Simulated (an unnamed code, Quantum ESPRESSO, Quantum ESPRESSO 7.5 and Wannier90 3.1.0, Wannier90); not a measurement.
## straight chain of alternating Al and N, spacing 1.73 Å: Wannier functions and conductance

Wanted: localised orbitals and the quantum conductance of this wire: straight chain of alternating Al and N, spacing 1.73 Å.

Calculated with Quantum ESPRESSO 7.5 and Wannier90 3.1.0; plane-wave DFT, PBE, GBRV ultrasoft pseudopotentials (cross-check by the unnamed code with PAW datasets).

## Step 1: The starting structure

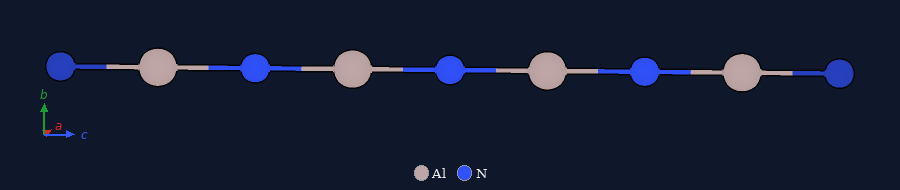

The starting structure, seen from the side, with the c axis across the page (aluminium light grey, nitrogen blue). 1×1×3 cells are drawn. Some periodic images of atoms are drawn too.

The cell holds 2 atoms: 1 Al and 1 N. Its edges and angles: a = 8.000 Å, b = 8.000 Å, c = 3.463 Å, α = 90.0°, β = 90.0°, γ = 90.0°. Vacuum lies along a and b. The structure's axis is c.

## Step 2: Ground state

Contents of scf.in:

```
&control
  prefix = 'scf'
  outdir = './out'
  pseudo_dir = './pseudo'
  calculation = 'scf'
  tprnfor = .true.
/
&system
  ibrav = 0
  nat = 2
  ntyp = 2
  ecutwfc = 34
  ecutrho = 170
  occupations = 'smearing'
  smearing = 'mv'
  degauss = 0.005
/
&electrons
  conv_thr = 1e-07
  mixing_beta = 0.4
  electron_maxstep = 120
  mixing_mode = 'local-TF'
/
ATOMIC_SPECIES
  Al  26.9815  al_pbe_v1.uspp.F.UPF
  N   14.0070  n_pbe_v1.2.uspp.F.UPF
CELL_PARAMETERS angstrom
  8.00000000000000 0.00000000000000 0.00000000000000
  0.00000000000000 8.00000000000000 0.00000000000000
  0.00000000000000 0.00000000000000 3.46260000000000
ATOMIC_POSITIONS crystal
  Al  0.000000000000 0.000000000000 0.000000000000
  N   0.000000000000 0.000000000000 0.500000000000
K_POINTS automatic
  1 1 20 0 0 0
```

The run is started by

```bash
$ OMP_NUM_THREADS=1 mpirun -n 2 pw.x -nk 1 -in scf.in > scf.out
```

The program printed:

```text
Program PWSCF v.7.5 starts
[citation notice left out]

     Parallel version (MPI & OpenMP), running on       2 processor cores
     Number of MPI processes:                 2
     Threads/MPI process:                     1

     MPI processes distributed on     1 nodes
[...]
Current dimensions of program PWSCF are:
     Max number of different atomic species (ntypx) = 10
     Max number of k-points (npk) =  40000
     Max angular momentum in pseudopotentials (lmaxx) =  4
     Message from routine setup:
     using ibrav=0 with symmetry is DISCOURAGED, use correct ibrav instead

     R & G space division:  proc/nbgrp/npool/nimage =       2
     Subspace diagonalization in iterative solution of the eigenvalue problem:
     a serial algorithm will be used

     Parallelization info
     --------------------
     sticks:   dense  smooth     PW     G-vecs:    dense   smooth      PW
     Min        1546    1234    362                28015    20022    3192
     Max        1547    1235    363                28016    20023    3193
     Sum        3093    2469    725                56031    40045    6385

     Using Slab Decomposition

     bravais-lattice index     =            0
     lattice parameter (alat)  =      15.1178  a.u.
     unit-cell volume          =    1495.4741 (a.u.)^3
     number of atoms/cell      =            2
     number of atomic types    =            2
     number of electrons       =         8.00
     number of Kohn-Sham states=            8
     kinetic-energy cutoff     =      34.0000  Ry
     charge density cutoff     =     170.0000  Ry
     scf convergence threshold =      1.0E-07
     mixing beta               =       0.4000
     number of iterations used =            8  local-TF  mixing
     Exchange-correlation= SLA  PW   PBE  PBE
                           (   1   4   3   4   0   0   0)

     celldm(1)=  15.117809  celldm(2)=   0.000000  celldm(3)=   0.000000
     celldm(4)=   0.000000  celldm(5)=   0.000000  celldm(6)=   0.000000

     crystal axes: (cart. coord. in units of alat)
               a(1) = (   1.000000   0.000000   0.000000 )
               a(2) = (   0.000000   1.000000   0.000000 )
               a(3) = (   0.000000   0.000000   0.432825 )

     reciprocal axes: (cart. coord. in units 2 pi/alat)
               b(1) = (  1.000000  0.000000  0.000000 )
               b(2) = (  0.000000  1.000000  0.000000 )
               b(3) = (  0.000000  0.000000  2.310403 )

     PseudoPot. # 1 for Al read from file:
     ./pseudo/al_pbe_v1.uspp.F.UPF
     Pseudo is Ultrasoft + core correction, Zval =  3.0
     Generated by new atomic code, or converted to UPF format
     Using radial grid of  893 points,  3 beta functions with:
                l(1) =   0
                l(2) =   1
                l(3) =   2
     Q(r) pseudized with  8 coefficients,  rinner =    0.900   0.900   0.900
                                                       0.900   0.900

     PseudoPot. # 2 for N  read from file:
     ./pseudo/n_pbe_v1.2.uspp.F.UPF
     Pseudo is Ultrasoft + core correction, Zval =  5.0
     Generated by new atomic code, or converted to UPF format
     Using radial grid of  729 points,  4 beta functions with:
                l(1) =   0
                l(2) =   0
                l(3) =   1
                l(4) =   1
     Q(r) pseudized with  8 coefficients,  rinner =    0.900   0.900   0.900

     atomic species   valence    mass     pseudopotential
     Al                3.00    26.98150     Al( 1.00)
     N                 5.00    14.00700     N ( 1.00)

     16 Sym. Ops., with inversion, found

   Cartesian axes

     site n.     atom                  positions (alat units)
         1        Al     tau(   1) = (   0.0000000   0.0000000   0.0000000  )
         2        N      tau(   2) = (   0.0000000   0.0000000   0.2164125  )

     number of k points=    11  Marzari-Vanderbilt smearing, width (Ry)=  0.0050
                       cart. coord. in units 2pi/alat
        k(    1) = (   0.0000000   0.0000000   0.0000000), wk =   0.1000000
        k(    2) = (   0.0000000   0.0000000   0.1155201), wk =   0.2000000
        k(    3) = (   0.0000000   0.0000000   0.2310403), wk =   0.2000000
        k(    4) = (   0.0000000   0.0000000   0.3465604), wk =   0.2000000
        k(    5) = (   0.0000000   0.0000000   0.4620805), wk =   0.2000000
        k(    6) = (   0.0000000   0.0000000   0.5776006), wk =   0.2000000
        k(    7) = (   0.0000000   0.0000000   0.6931208), wk =   0.2000000
        k(    8) = (   0.0000000   0.0000000   0.8086409), wk =   0.2000000
        k(    9) = (   0.0000000   0.0000000   0.9241610), wk =   0.2000000
        k(   10) = (   0.0000000   0.0000000   1.0396812), wk =   0.2000000
        k(   11) = (   0.0000000   0.0000000  -1.1552013), wk =   0.1000000

     Dense  grid:    56031 G-vectors     FFT dimensions: (  64,  64,  27)

     Smooth grid:    40045 G-vectors     FFT dimensions: (  60,  60,  25)

     Estimated max dynamical RAM per process >      47.99 MB

     Estimated total dynamical RAM >      95.97 MB

     Initial potential from superposition of free atoms

     starting charge       7.9975, renormalised to       8.0000

     negative rho (up, down):  1.874E-05 0.000E+00
     Starting wfcs are    8 randomized atomic wfcs

     total cpu time spent up to now is        0.3 secs

     per-process dynamical memory:    33.8 Mb

     Self-consistent Calculation

     iteration #  1     ecut=    34.00 Ry     beta= 0.40
     Davidson diagonalization with overlap
     ethr =  1.00E-02,  avg # of iterations =  5.1

     total cpu time spent up to now is        0.8 secs

     total energy              =     -26.80639753 Ry
     estimated scf accuracy    <       1.41174715 Ry

     iteration #  2     ecut=    34.00 Ry     beta= 0.40
[...]
total energy              =     -26.73456042 Ry
     estimated scf accuracy    <       0.38347207 Ry

     iteration #  3     ecut=    34.00 Ry     beta= 0.40
[...]
total energy              =     -26.78154323 Ry
     estimated scf accuracy    <       0.04011451 Ry

     iteration #  4     ecut=    34.00 Ry     beta= 0.40
[...]
negative rho (up, down):  3.752E-04 0.000E+00

[...]
total energy              =     -26.77414237 Ry
     estimated scf accuracy    <       0.02549674 Ry

     iteration #  5     ecut=    34.00 Ry     beta= 0.40
[...]
total energy              =     -26.77848748 Ry
     estimated scf accuracy    <       0.00430707 Ry

     iteration #  6     ecut=    34.00 Ry     beta= 0.40
[...]
total energy              =     -26.77769135 Ry
     estimated scf accuracy    <       0.00245488 Ry

     iteration #  7     ecut=    34.00 Ry     beta= 0.40
[...]
negative rho (up, down):  3.642E-04 0.000E+00

[...]
total energy              =     -26.77805864 Ry
     estimated scf accuracy    <       0.00015816 Ry

     iteration #  8     ecut=    34.00 Ry     beta= 0.40
[...]
negative rho (up, down):  1.841E-04 0.000E+00

[...]
total energy              =     -26.77811895 Ry
     estimated scf accuracy    <       0.00015995 Ry

     iteration #  9     ecut=    34.00 Ry     beta= 0.40
[...]
negative rho (up, down):  6.908E-05 0.000E+00

[...]
total energy              =     -26.77813679 Ry
     estimated scf accuracy    <       0.00002483 Ry

     iteration # 10     ecut=    34.00 Ry     beta= 0.40
[...]
negative rho (up, down):  8.250E-05 0.000E+00

[...]
End of self-consistent calculation

          k = 0.0000 0.0000 0.0000 (  4961 PWs)   bands (ev):

   -16.6000  -6.6479  -5.1274  -5.1274  -2.1488   1.0939   1.7551   1.7551

          k = 0.0000 0.0000 0.1155 (  4981 PWs)   bands (ev):

   -16.5878  -6.7271  -5.1094  -5.1094  -2.0734   1.1340   1.7469   1.7469

          k = 0.0000 0.0000 0.2310 (  4976 PWs)   bands (ev):

   -16.5519  -6.9447  -5.0557  -5.0557  -1.8646   1.2526   1.7147   1.7147

          k = 0.0000 0.0000 0.3466 (  4980 PWs)   bands (ev):

   -16.4946  -7.2563  -4.9689  -4.9689  -1.5603   1.4441   1.6365   1.6365

          k = 0.0000 0.0000 0.4621 (  4996 PWs)   bands (ev):

   -16.4199  -7.6149  -4.8529  -4.8529  -1.1969   1.4872   1.4872   1.6984

          k = 0.0000 0.0000 0.5776 (  4984 PWs)   bands (ev):

   -16.3338  -7.9810  -4.7140  -4.7140  -0.7999   1.2594   1.2594   2.0006

[...]
the Fermi energy is    -2.9034 ev

!    total energy              =     -26.77813969 Ry
     estimated scf accuracy    <       0.00000009 Ry
     smearing contrib. (-TS)   =      -0.00000000 Ry
     internal energy E=F+TS    =     -26.77813969 Ry

     The total energy is F=E-TS. E is the sum of the following terms:
     one-electron contribution =     -40.63941719 Ry
     hartree contribution      =      22.19874256 Ry
     xc contribution           =      -9.52648807 Ry
     ewald contribution        =       1.18902302 Ry

     convergence has been achieved in  10 iterations

     negative rho (up, down):  8.250E-05 0.000E+00

     Forces acting on atoms (cartesian axes, Ry/au):

     atom    1 type  1   force =     0.00000000    0.00000000    0.00000000
     atom    2 type  2   force =     0.00000000    0.00000000    0.00000000

     Total force =     0.000000     Total SCF correction =     0.000000

[...]
=------------------------------------------------------------------------------=
   JOB DONE.
=------------------------------------------------------------------------------=
```

It took 4.4 s on 2 MPI ranks of Arm Neoverse V2, shared host; peak memory 0.18 GiB; 8.7 s of CPU time.

This step gave:

```
free energy  : -364.3352 eV
Fermi energy : -2.903 eV
```

The run needed 10 iterations to bring the estimated error under 1e-07 Ry.

## Step 3: Full uniform mesh without symmetry

Wannier90 needs the states on a whole uniform mesh, listed point by point, without symmetry.

nscf.in, as its differences from the input of step 2:

```diff
@@ -1,7 +1,6 @@
 &control
-  prefix = 'scf'
+  prefix = 'nscf'
   outdir = './out'
   pseudo_dir = './pseudo'
-  calculation = 'scf'
-  tprnfor = .true.
+  calculation = 'nscf'
 /
@@ -16,5 +15,8 @@
   degauss = 0.005
+  nosym = .true.
+  noinv = .true.
+  nbnd = 18
 /
 &electrons
-  conv_thr = 1e-07
+  conv_thr = 1e-09
   mixing_beta = 0.4
@@ -22,2 +24,3 @@
   mixing_mode = 'local-TF'
+  diago_full_acc = .true.
 /
@@ -33,3 +36,13 @@
   N   0.000000000000 0.000000000000 0.500000000000
-K_POINTS automatic
-  1 1 20 0 0 0
+K_POINTS crystal
+10
+  0.0000000000 0.0000000000 0.0000000000 0.1
+  0.0000000000 0.0000000000 0.1000000000 0.1
+  0.0000000000 0.0000000000 0.2000000000 0.1
+  0.0000000000 0.0000000000 0.3000000000 0.1
+  0.0000000000 0.0000000000 0.4000000000 0.1
+  0.0000000000 0.0000000000 0.5000000000 0.1
+  0.0000000000 0.0000000000 0.6000000000 0.1
+  0.0000000000 0.0000000000 0.7000000000 0.1
+  0.0000000000 0.0000000000 0.8000000000 0.1
+  0.0000000000 0.0000000000 0.9000000000 0.1
```

The run is started by

```bash
$ cp -r out/scf.save out/nscf.save
$ cp out/scf.xml out/nscf.xml
$ OMP_NUM_THREADS=1 mpirun -n 2 pw.x -nk 1 -in nscf.in > nscf.out
```

The program printed:

```text
[banner, memory and clock lines left out]
Program PWSCF v.7.5 starts
[citation notice left out]

[...]
bravais-lattice index     =            0
     lattice parameter (alat)  =      15.1178  a.u.
     unit-cell volume          =    1495.4741 (a.u.)^3
     number of atoms/cell      =            2
     number of atomic types    =            2
     number of electrons       =         8.00
     number of Kohn-Sham states=           18
     kinetic-energy cutoff     =      34.0000  Ry
     charge density cutoff     =     170.0000  Ry
     Exchange-correlation= SLA  PW   PBE  PBE
                           (   1   4   3   4   0   0   0)

[...]
PseudoPot. # 1 for Al read from file:
     ./pseudo/al_pbe_v1.uspp.F.UPF
     Pseudo is Ultrasoft + core correction, Zval =  3.0
     Generated by new atomic code, or converted to UPF format
     Using radial grid of  893 points,  3 beta functions with:
                l(1) =   0
                l(2) =   1
                l(3) =   2
     Q(r) pseudized with  8 coefficients,  rinner =    0.900   0.900   0.900
                                                       0.900   0.900

     PseudoPot. # 2 for N  read from file:
     ./pseudo/n_pbe_v1.2.uspp.F.UPF
     Pseudo is Ultrasoft + core correction, Zval =  5.0
     Generated by new atomic code, or converted to UPF format
     Using radial grid of  729 points,  4 beta functions with:
                l(1) =   0
                l(2) =   0
                l(3) =   1
                l(4) =   1
     Q(r) pseudized with  8 coefficients,  rinner =    0.900   0.900   0.900

     atomic species   valence    mass     pseudopotential
     Al                3.00    26.98150     Al( 1.00)
     N                 5.00    14.00700     N ( 1.00)

     No symmetry found

[...]
number of k points=    10  Marzari-Vanderbilt smearing, width (Ry)=  0.0050
[...]
Dense  grid:    56031 G-vectors     FFT dimensions: (  64,  64,  27)

     Smooth grid:    40045 G-vectors     FFT dimensions: (  60,  60,  25)

     The potential is recalculated from file :
     ./out/nscf.save/charge-density

     negative rho (up, down):  8.250E-05 0.000E+00
     Starting wfcs are    8 randomized atomic wfcs +   10 random wfcs

     Band Structure Calculation
     Davidson diagonalization with overlap

     ethr =  1.25E-11,  avg # of iterations = 55.8

     End of band structure calculation

          k = 0.0000 0.0000 0.0000 (  4961 PWs)   bands (ev):

   -16.6007  -6.6488  -5.1283  -5.1283  -2.1505   1.0920   1.7540   1.7540
     1.7684   3.0379   4.0425   4.0425   4.0915   6.4840   6.8569   6.8569
     7.3937   8.6113

          k = 0.0000 0.0000 0.2310 (  4976 PWs)   bands (ev):

   -16.5525  -6.9457  -5.0566  -5.0566  -1.8662   1.2509   1.7136   1.7136
     1.8930   3.1610   4.0144   4.0144   4.2226   6.5316   6.5316   6.5996
     7.4516   8.7193

[...]
the Fermi energy is    -3.1069 ev
     (compare with:    -2.9034 eV, computed in scf)

[...]
```

It took 6.1 s on 2 MPI ranks; peak memory 0.13 GiB; 12 s of CPU time.

Read from the output:

- Fermi energy: -3.107 eV

The program's own clock; routines nest. Time by routine:

| routine | wall time (s) | calls |
| --- | --- | --- |
| PWSCF | 5.58 | 1 |
| electrons | 5.35 | 1 |
| c_bands | 5.35 | 1 |
| cegterg | 5.19 | 34 |
| h_psi | 3.9 | 602 |
| vloc_psi | 3.67 | 602 |
| fftw | 3.37 | 10748 |
| cdiaghg | 0.16 | 568 |
| init_run | 0.15 | 1 |
| h_psi:calbec | 0.11 | 602 |
| calbec | 0.11 | 602 |
| add_vuspsi | 0.1 | 602 |
| s_psi | 0.09 | 602 |
| hinit0 | 0.07 | 1 |

(Continued in part 2 of 5.)

[Logs are printed without paths, hosts, clocks, repeated set-up lines and the standing remarks that a program may print on its own settings, such as how far it seeks lower states.]

[Hosts, paths, dates, database ids (printed as entryN), source tags and the programs' standing remarks are cut or masked in the printed files.]

[Maps of the electrostatic potential energy from the unnamed code leave out the sawtooth potential of an applied field or a dipole correction, so their vacuum need not be flat; planar profiles and work functions include it.]
